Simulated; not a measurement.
Consider Ru.

The calculation's input:

```
crystal:
  lattice:
    - [-1.5264659104, 1.5264659104, 1.5264659104]
    - [1.5264659104, -1.5264659104, 1.5264659104]
    - [1.5264659104, 1.5264659104, -1.5264659104]
  atoms:
    - { symbol: Ru, position: [0.0, 0.0, 0.0] }
basis:
  ecutwfc: 420
kpoints:
  mp_grid: { grid: [20, 20, 20] }
hamiltonian:
  xc: pbe
scf:
  occupations: { method: gaussian, width: 0.1 }
output:
  forces: true
  stress: true
  eigenvalues: true
  write_density: true
  write_potential: true
  elf: true
  volumetric_format: npy
relax:
  adjacent_minimum: "off"
  f_tol: 0.005
  max_steps: 80
  cell: { stress_tol: 0.05 }
```

Launched as:

```sh
dft run input.yaml --threads 1 --pin off --max-ram 2560MiB --backend cpu --events-out ev --progress --plain --runs-dir out
```

Below, planes, directions and counts refer to the conventional cell (a = 3.05 Å, b = 3.05 Å, c = 3.05 Å, α = 90.00°, β = 90.00°, γ = 90.00°).

The fields are those of the relaxed geometry.

Space group Im-3m; a generated structure, not necessarily the stable one; computed without spin polarisation.

These are results of DFT PBE, scalar-relativistic, plane waves, PAW, not measurements.

> What will maps of the valence pseudo-density and electron localisation function show?

Ru–Ru (2.64 Å): ρ at the midpoint is about 0.41 e/Å³; the ELF is about 0.30 at the midpoint: no localised pair shows between them.

> Does the calculation give a band gap?

It has no gap at the Fermi level in this calculation.

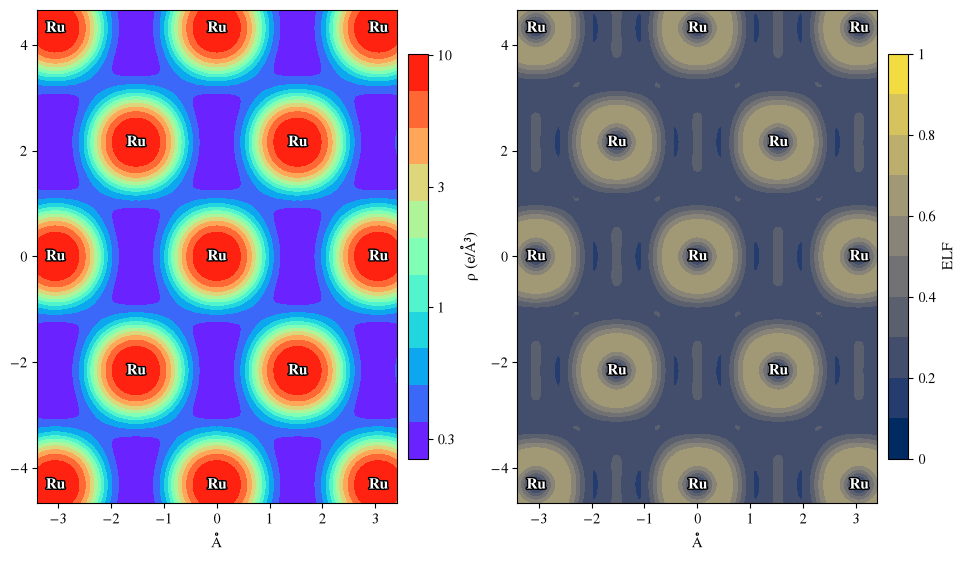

Computed valence pseudo-density and electron localisation function on the (101) plane of the conventional cell, in this order. 

Core electrons are frozen (PAW), and the valence fields are smoothed inside the atomic spheres.

Cost: the PBE cell relaxation behind this took 19 s on one thread of Arm Neoverse N1, with a peak memory of 0.33 GiB. The host was shared with other jobs. The program was a development build.
